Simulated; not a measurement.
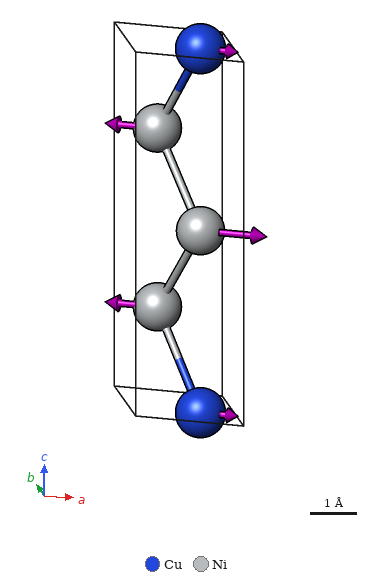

One vibrational mode of solid CuNi₃ (a generated structure) at the zone centre. The purple arrows are the displacements of the atoms (eigenvector over the root of the mass), of arbitrary overall length and sign. The picture is a ball-and-stick view of the cell of the calculation, seen slightly off an axis.

Method: DFT PBE, scalar-relativistic, plane waves, PAW. (plane-wave cutoff 420 eV; k-point mesh 24 × 24 × 6; occupations gaussian; smearing width 0.2 eV; collinear spin)

The frequencies depend somewhat on the k-mesh and the smearing.

Question: What mode is this, and where does it lie in the spectrum?

Answer: This is the E′ mode (doubly degenerate; one member of the set is drawn) at 3.91 THz, optical level 3 of 6, counted from below, infrared- and Raman-active by symmetry. The Ni (1f) and Cu sublattices move against the Ni (2h) sublattice, along a; the kinetic energy is shared as Ni 92 %, Cu 8 %. In this calculation the crystal has no gap, so free carriers would screen its infrared response.

The PBE phonon run behind this took 39 min of wall time on 4 threads of Intel Xeon at 2.7 GHz, with a peak memory of 5.9 GiB. Launch command: `dft run input.yaml --threads 4 --pin off --max-ram 8192MiB --backend cpu --events-out ev --progress --plain --runs-dir out`. The host was shared with other jobs. The program was a development build.
